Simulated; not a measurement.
System: Si2W.

```cif
data_structure
_symmetry_space_group_name_H-M 'P 1'
_symmetry_Int_Tables_number 1
_cell_length_a 6.2527
_cell_length_b 7.2027
_cell_length_c 7.7501
_cell_angle_alpha 88.912
_cell_angle_beta 87.646
_cell_angle_gamma 88.331
_cell_volume 348.54
loop_
_atom_site_label
_atom_site_type_symbol
_atom_site_fract_x
_atom_site_fract_y
_atom_site_fract_z
_atom_site_occupancy
Si1 Si 0.71031 0.73832 0.13912 1
W1 W 0.27464 0.76742 0.17265 1
Si2 Si 0.44477 0.49785 0.66193 1
Si3 Si 0.71051 0.26571 0.16501 1
Si4 Si 0.02073 0.50342 0.66298 1
Si5 Si 0.26193 0.22016 0.17699 1
Si6 Si 0.47605 0.01812 0.65841 1
Si7 Si 0.03334 0.03029 0.69424 1
Si8 Si 0.79042 0.76788 0.83035 1
W2 W 0.20223 0.75751 0.80763 1
Si9 Si 0.44139 0.48953 0.33264 1
Si10 Si 0.74367 0.26021 0.83166 1
Si11 Si 0.02642 0.50094 0.32165 1
Si12 Si 0.24033 0.25283 0.84058 1
W3 W 0.62082 0.98924 0.35135 1
Si13 Si 0.02162 0.99252 0.34511 1
W4 W 0.50273 0.01194 0.97178 1
W5 W 0.98365 0.02910 0.02644 1
Si14 Si 0.30104 0.79951 0.49046 1
W6 W 0.47231 0.47938 0.99181 1
Si15 Si 0.73051 0.66045 0.48379 1
W7 W 0.96502 0.47977 0.00555 1
W8 W 0.22478 0.25393 0.49854 1
Si16 Si 0.80714 0.23213 0.52291 1
```

Space group P1; a generated structure, not necessarily the stable one; not relaxed (largest force 0.4 eV/Å).

Level of theory: DFT r2SCAN, scalar-relativistic, plane waves, PAW.

**What will maps of the valence pseudo-density and electron localisation function show?**

Si–Si (2.38 Å): the density is about 0.45 e/Å³ at the midpoint; the ELF peaks at about 0.70 between the atoms.
W–W (2.72 Å): the density is about 0.44 e/Å³ at the midpoint; the ELF is about 0.45 at the midpoint.
Si–W (2.44 Å): ρ at the midpoint is about 0.54 e/Å³; the ELF peaks at about 0.80 in the valence shell of Si, 0.9 Å from its nucleus, and is about 0.45 at the midpoint.

**Does the calculation give a band gap?**

It has no gap at the Fermi level in this calculation.

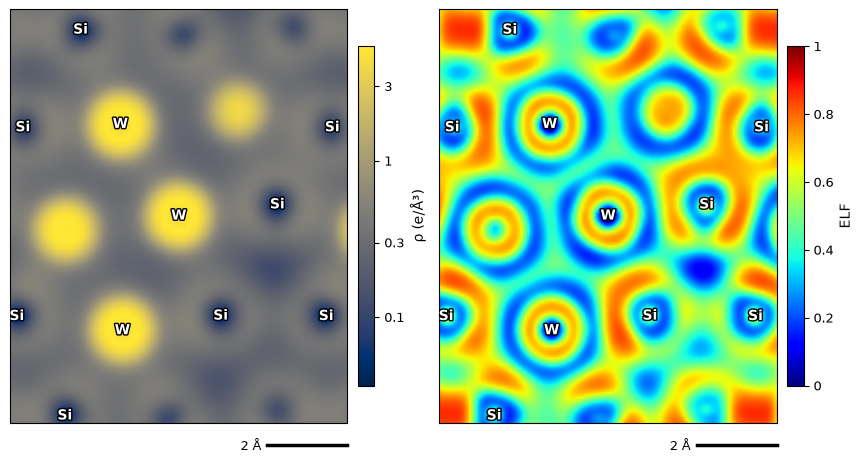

Computed valence pseudo-density and electron localisation function on the (11̄0) plane of the conventional cell, in this order. Atoms just off the plane (Si, 0.3 Å away and W, 0.3 Å away) can leave unmarked features too.

Core electrons are frozen (PAW), and the valence fields are smoothed inside the atomic spheres.

Timing: the r2SCAN single point behind this (24 atoms in its input) took 74 s of wall time on 4 threads of Intel Xeon 6975P-C (Granite Rapids), with a peak memory of 2.8 GiB. Command: `dft run input.yaml --threads 4 --pin off --max-ram 9216MiB --backend cpu --events-out ev --progress --plain --runs-dir out`. The host was shared, so the time is rough. The program was a development build.
